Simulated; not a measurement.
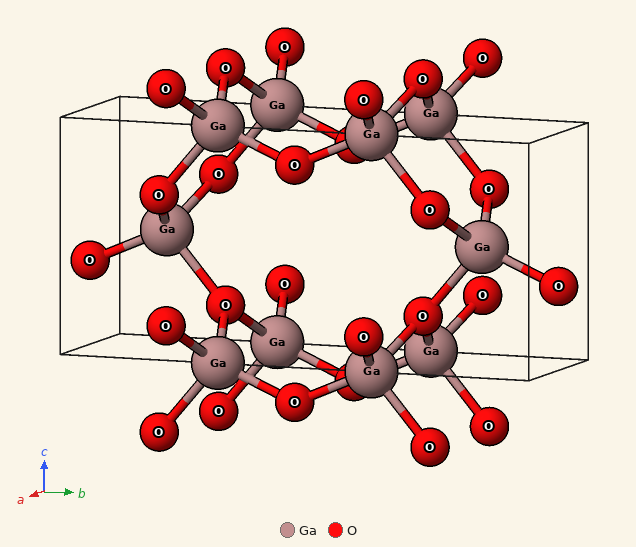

Shown here is a ball-and-stick view of the crystal, taken slightly off an axis. One conventional unit cell is outlined, and atoms on its boundary appear in each equivalent place. Some atoms of the next cells are drawn as well. Cell: a = 3.16 Å, b = 10.00 Å, c = 4.75 Å, α = 90.00°, β = 90.00°, γ = 90.00°.

The model was built from a structure type filled with these elements by a generator (whether the compound takes this form wasn't checked). Earlier steps of the study may have refined or changed the cell and positions. A calculation with the program used it as input.

Q: State composition, symmetry and coordination.

A: The formula is Ga2O3. The lattice is body-centred orthorhombic and the space group Imm2 (No. 44). Content of the cell: 4 Ga, 6 O (Z = 2). The neighbours of Ga are four O in a distorted tetrahedral arrangement at about 1.8 to 1.9 Å. O takes two kinds of site: 4d with three Ga in a distorted trigonal planar arrangement at about 1.9 Å; 2b with two Ga in a bent arrangement at about 1.8 Å. The bonds build a three-dimensional framework.

Results below were computed with DFT PBE, scalar-relativistic, plane waves, PAW; the settings were a kinetic-energy cutoff of 420 eV, k-points about 0.24 Å⁻¹ apart, Gaussian smearing of 0.02 eV, no spin polarisation.

Q: Does it come out as a metal, or with a gap?

A: A semiconductor at this level, with a gap of 1.62 eV, indirect.

Q: What charge does Bader's analysis assign to each element?

A: Ga +1.86 e; O -1.25 to -1.22 e.

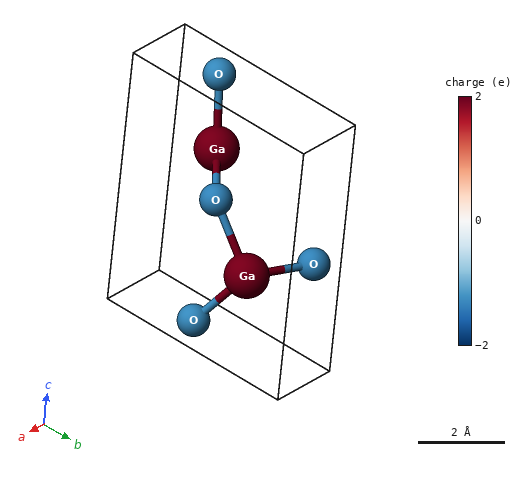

The atoms coloured by those charges. The run's cell of 5 atoms is drawn in a reduced setting, so axes and origin can differ from the first picture.

Q: Does the calculation find this structure at rest?

A: Yes. All forces vanish to within 0.01 eV/Å. The pressure is 0.0 GPa, close to zero.

The PBE single point behind this (5 atoms in its input) took 2.8 min of wall time on one thread of Intel Xeon Platinum 8488C (Sapphire Rapids), with a peak memory of 0.97 GiB. The command was `dft run input.yaml --threads 1 --pin off --max-ram 2560MiB --backend cpu --events-out ev --progress --plain --runs-dir out`. The host was shared with other jobs. The program was a development build.
